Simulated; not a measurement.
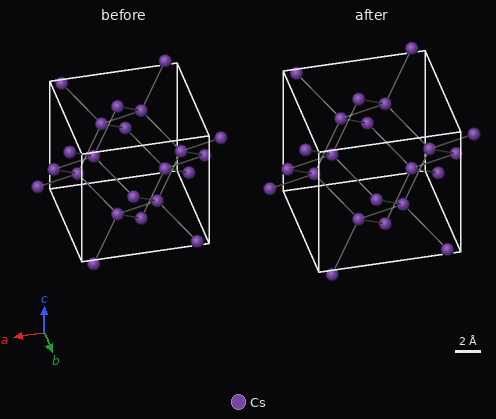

The structure of solid Cs (a generated structure, set up in Fd-3m) before (left) and after (right) a relaxation, at one scale.

The picture is a ball-and-stick view of the conventional cell (4 times the calculation's cell), seen from a free direction. Lengths and directions refer to the drawn axes.

Phase: diamond.

All numbers below come from DFT, revPBE, plane waves (420 eV) with PAW, scalar-relativistic. (plane-wave cutoff 420 eV; k-point mesh 5 × 5 × 5; occupations fermi dirac; smearing width 0.1 eV; no spin polarisation; cell and atoms relaxed; force threshold 0.01 eV/Å; at most 60 steps)

Describe what moved and what it gained.

After 4 accepted moves (5 points after the start) the energy has fallen by 45.8 meV per atom. All forces vanish by symmetry, so only the cell relaxes. The pressure goes from 0.30 to 0.01 GPa. At 1 point the geometry stayed and the basis and grid were re-selected for the new cell (energy shift of 1.1 meV per atom at most each time). The atoms keep their places relative to the cell (all moves are under 0.005 Å). Cell: a = b = c 10.605 → 11.819 Å (+11.4 %). Volume +38.4 %. Some distances before and after: Cs–Cs 4.592 → 5.118 Å. The space group stays Fd-3m (No. 227).

Time and hardware: the revPBE relaxation behind this (2 atoms in its input) took 5 s on 2 threads (processor not recorded). The program was a development build.
